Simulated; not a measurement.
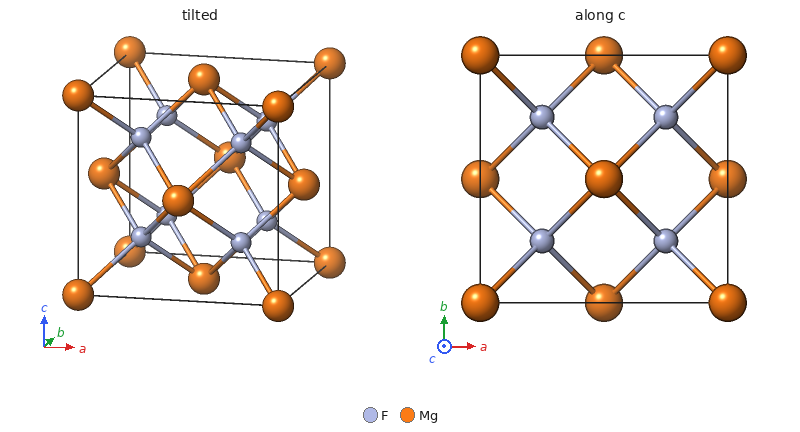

Drawn in the ball-and-stick manner and seen slightly off an axis and along the c axis. The edges of the drawn cell (a repeat of the simulation cell) are marked.

MgF$_{2}$, a = 4.978 Å, b = 4.978 Å, c = 4.923 Å, α = 90.00°, β = 90.00°, γ = 90.00°. Strictly the space group is I4/mmm (No. 139, within 0.01 Å). It is a distorted form of a face-centred cubic structure, space group Fm-3m (No. 225) within 0.25 Å: fluorite (CaF₂ type). The cell started as a structure type filled with these elements by a generator (whether the compound takes this form wasn't checked). The cell was then strained or its atoms displaced on purpose. An electronic-structure calculation with the program was run on it.

This one geometry was computed with an electronic-structure code (DFT, plane waves, PAW) at three levels of theory: HSE06, PBE and r2SCAN. It was relaxed with r2SCAN and then strained.

Which level gives the highest pressure at this volume, and what does that say about its equilibrium volume?

Highest: PBE (2.6 GPa), which points to the largest equilibrium volume. Lowest, with the smallest volume: r2SCAN (-2.6 GPa). Levels within 0.5 GPa of each other can't be told apart.

How does the band gap change with the level of theory?

PBE: a gap of 6.28 eV, indirect; r2SCAN: a gap of 7.12 eV, indirect; HSE06: a gap of 8.48 eV, indirect.

Collect the results in a table.

| level | cutoff (eV) | k-mesh of the run's cell | gap (eV) | pressure (GPa) |
| --- | --- | --- | --- | --- |
| HSE06 | 420 | 6×6×6 | 8.48 | -1.7 |
| PBE | 420 | 10×10×10 | 6.28 | 2.6 |
| r2SCAN | 500 | 10×10×10 | 7.12 | -2.6 |

Gaps are taken on the k-mesh, the band path or extra points of each run.

Wall times with 3 atoms in the input: PBE single point, 0.98 s; r2SCAN single point, 2.1 s; HSE06 single point, 15 s. They ran on 4 threads of Arm Neoverse V1. Launch command: `dft run input.yaml --threads 4 --pin off --max-ram 3686MiB --backend cpu --events-out ev --progress --plain --runs-dir out`. The times give a sense of scale, and aren't a controlled comparison. The hosts were shared with other jobs. The program was a development build.
